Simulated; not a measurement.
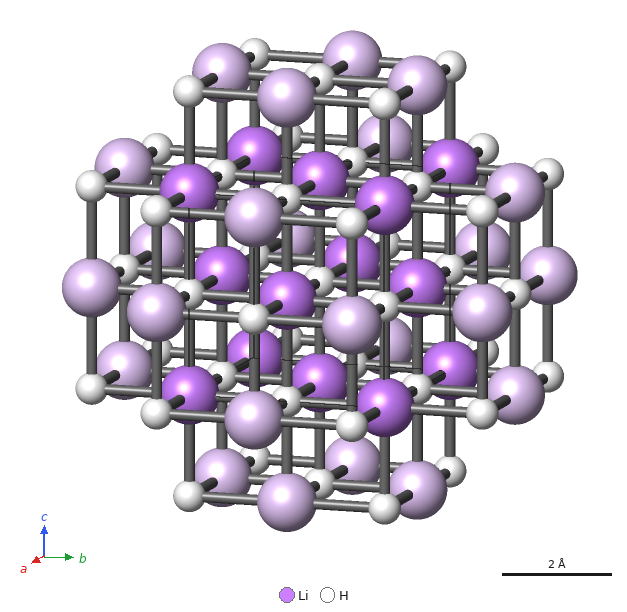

A ball-and-stick rendering, viewed slightly off an axis. The lines enclose the conventional unit cell; boundary atoms appear with their images. Neighbours across the faces are drawn wherever a bond reaches them, in fainter colours.

LiH, rock salt (NaCl type), space group Fm-3m (No. 225), a = 3.806 Å, b = 3.806 Å, c = 3.806 Å, α = 90.00°, β = 90.00°, γ = 90.00°. The cell started as a structure type filled with these elements by a generator (whether the compound takes this form wasn't checked). The cell was then strained or its atoms displaced on purpose. It was run through an electronic-structure code as a DFT input.

This one geometry was computed with an electronic-structure code (DFT, plane waves, PAW) at three levels of theory: PBE, r2SCAN and HSE06. It was relaxed with r2SCAN and then strained.

How does the band gap change with the level of theory?

Answer. PBE: a gap of 2.85 eV, direct; r2SCAN: a gap of 3.51 eV, direct; HSE06: a gap of 3.85 eV, direct.

Collect the results in a table.

Answer.
| level | cutoff (eV) | k-mesh of the run's cell | gap (eV) | pressure (GPa) |
| --- | --- | --- | --- | --- |
| PBE | 420 | 10×10×10 | 2.85 | 7.3 |
| r2SCAN | 500 | 10×10×10 | 3.51 | 7.2 |
| HSE06 | 420 | 8×8×8 | 3.85 | 6.6 |

Gaps are taken on the k-mesh or band path of each run.

Wall times with 2 atoms in the input: PBE single point, 0.31 s; r2SCAN single point, 0.53 s; HSE06 single point, 7.1 s. They ran on 4 threads of Arm Neoverse V1. Launch command: `dft run input.yaml --threads 4 --pin off --max-ram 4608MiB --backend cpu --events-out ev --progress --plain --runs-dir out`. Each time covers all that its run computed. The hosts were shared with other jobs. The program was a development build.
